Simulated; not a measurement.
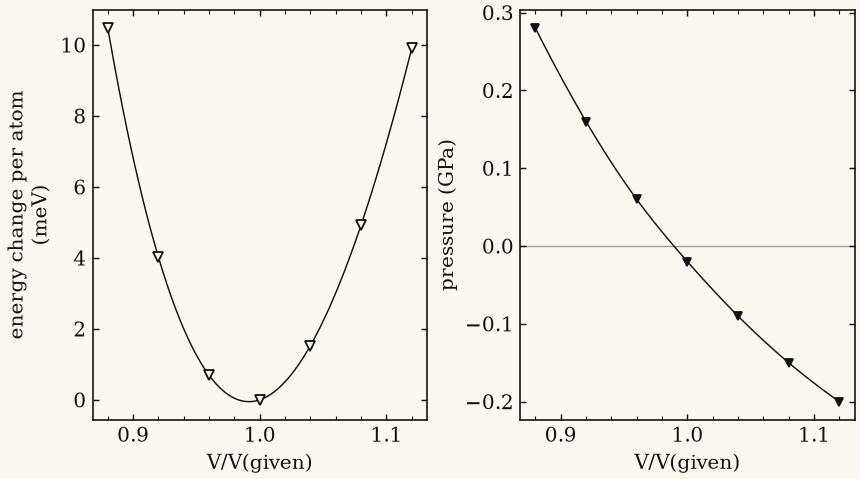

The figure shows the energy change per atom and pressure against V/V(given) for Cs, space group P6_3/mmc (No. 194).

Starting cell:
```cif
data_structure
_symmetry_space_group_name_H-M 'P 1'
_symmetry_Int_Tables_number 1
_cell_length_a 5.3855
_cell_length_b 5.3855
_cell_length_c 17.5890
_cell_angle_alpha 90.000
_cell_angle_beta 90.000
_cell_angle_gamma 120.000
_cell_volume 441.79
loop_
_atom_site_label
_atom_site_type_symbol
_atom_site_fract_x
_atom_site_fract_y
_atom_site_fract_z
_atom_site_occupancy
Cs1 Cs 0.00000 0.00000 0.00000 1
Cs2 Cs 0.00000 0.00000 0.50000 1
Cs3 Cs 0.33333 0.66667 0.25000 1
Cs4 Cs 0.66667 0.33333 0.75000 1
```

Calculation: plane-wave DFT, scalar-relativistic PAW made under PBE with cores redone for the functional, no dispersion; the given relaxed cell is scaled uniformly, energy at zero smearing counts from the unscaled cell, pressure at the given Fermi-Dirac smearing is positive in compression. Level: PBEsol, no spin polarisation.

| setting | value |
| --- | --- |
| wave cutoff | 420 eV |
| smearing width | 0.1 eV |
| k mesh | 8×8×2 |

V(given) is 110.45 Å³/atom.

### What equilibrium volume and bulk modulus follow from the curve?

A third-order Birch–Murnaghan fit gives V0 = 109.50 Å³/atom, B0 = 2.06 GPa and B′ = 3.2.

### How does the pressure vary with V/V(given)?

It falls from 0.28 GPa at V/V(given) 0.88 to −0.20 GPa at 1.12, and changes sign near 0.99.

Run times: 7 timed runs behind this (PBEsol equation of state; inputs of 4 atoms) needed 6.5 to 11 s of wall time each (median 7.7 s), on 2 threads of Intel Xeon Platinum 8375C (Ice Lake). The hosts were shared, so the times are rough. The program was a development build.
